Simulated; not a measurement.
```
Ti H
1.0
     4.32202    0.00000    0.00000
     0.00000    0.00000   -4.32202
     0.00000    4.32202    0.00000
Ti H
4 4
Direct
  0.50000 0.50000 0.00000
  0.00000 0.50000 0.50000
  0.00000 0.00000 0.00000
  0.50000 0.00000 0.50000
  0.25000 0.75000 0.25000
  0.75000 0.75000 0.75000
  0.75000 0.25000 0.25000
  0.25000 0.25000 0.75000
```

Space group F-43m; started from the zinc blende_216 prototype, which need not be the ambient phase; computed without spin polarisation.

Theory: DFT r2SCAN, scalar-relativistic, plane waves, PAW.

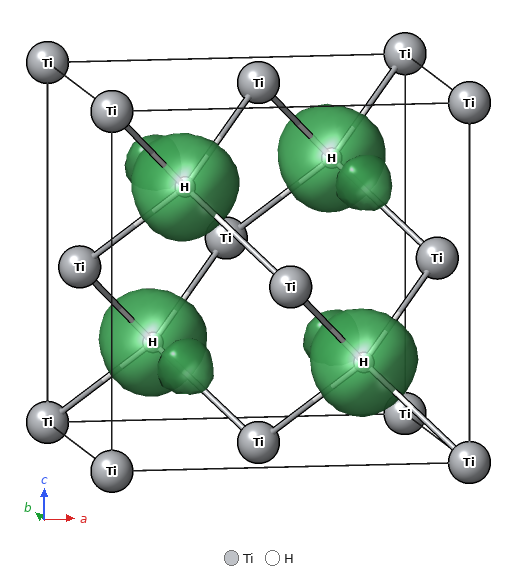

TiH. Isosurface of the electron localisation function at 0.75 (green), seen slightly off an axis. Core shells and regions of very low density are left out. Sticks mark near contacts.

**Where are the electrons localised?**

At this value the surface marks out four regions around hydrogen nuclei and four pockets between the atoms, centred on no nucleus (multi-centre or interstitial), counted in one cell of 8 atoms. Regions shared between cells count once.

Values along some short contacts:
Ti–H (1.87 Å): the ELF climbs to about 1 towards the hydrogen.

Time and hardware: the r2SCAN cell relaxation behind this (2 atoms in its input) took 41 s on one thread of Intel Xeon 6975P-C (Granite Rapids), with a peak memory of 0.55 GiB. Launch command: `dft run input.yaml --threads 1 --pin off --max-ram 2560MiB --backend cpu --events-out ev --progress --plain --runs-dir out`. The host was shared with other jobs. The program was a development build.
